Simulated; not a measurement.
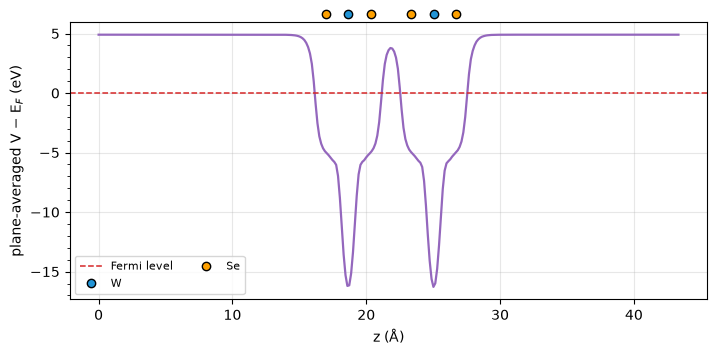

Figure. WSe2. Plane average of the electrostatic potential energy of an electron across the slab. Circles mark the heights of the atoms.

The calculation used DFT PBE+D3(BJ), scalar-relativistic, plane waves, PAW.

### How far above the Fermi level of the calculation is the vacuum level?

4.9 eV. The slab has a gap, so where the Fermi level lies in it, or at its edge, is a convention, and this isn't a work function in the metallic sense.

### How thick is the slab, and how wide the vacuum?

The outermost nuclei are 9.8 Å apart, in 6 atomic planes; the rest of the cell's height, 33.7 Å, is vacuum.

The PBE+D3(BJ) relaxation behind this (6 atoms in its input) took 51 s of wall time on 8 threads of Arm Neoverse N1, with a peak memory of 1.4 GiB. The host was shared with other jobs. The program was a development build.
